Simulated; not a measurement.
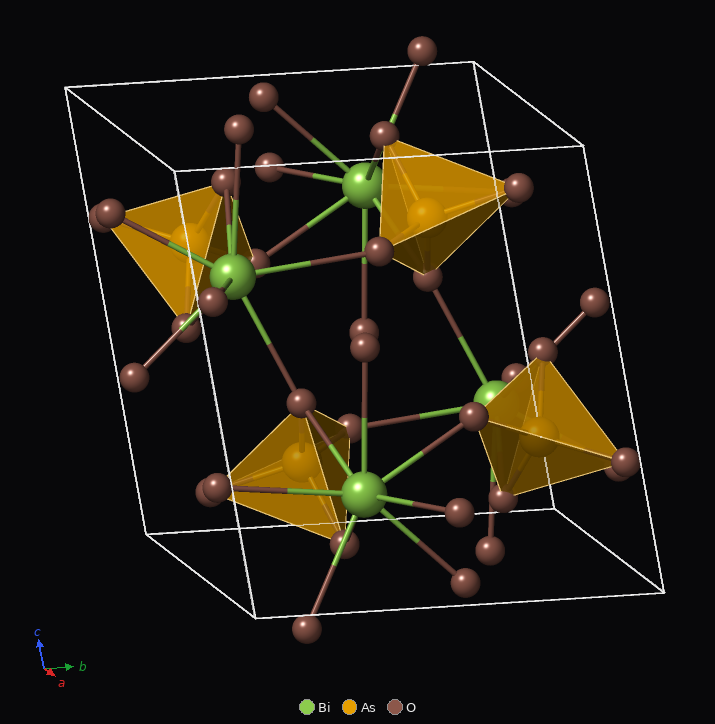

The image is a polyhedral drawing of a crystal, viewed slightly off an axis. One conventional unit cell is framed, with atoms on its boundary repeated. A few atoms beyond the faces are included.

The cell is given by a = 6.73 Å, b = 7.16 Å, c = 8.30 Å, α = 90.00°, β = 126.78°, γ = 90.00°.

A stick is drawn for As–O up to 2.15 Å, Bi–O up to 2.78 Å (cut-off distances).

The composition is BiAsO$_{4}$.

What are the neighbours of As?

Answer. Four O in a distorted tetrahedral arrangement at about 1.7 Å.

Describe the environment of the O atoms.

Answer. Two Bi and one As (about 2.4 to 2.6 Å to Bi, 1.7 Å to As).

What is the topology of the bonding, in broad terms?

Answer. The bonds build a three-dimensional framework.

The structure comes from a structure as deposited in the Crystallography Open Database. Earlier steps of the study may have refined or changed the cell and positions. It was run through an electronic-structure code as a DFT input.

Timing: the run behind this (24 atoms in its input) took 2.5 min of wall time on one thread of Arm Neoverse V2. Launch command: `dft run input.yaml --threads 1 --pin off --max-ram 3072MiB --backend cpu --events-out ev --progress --plain --runs-dir out`. The host was shared, and the program was a development build.
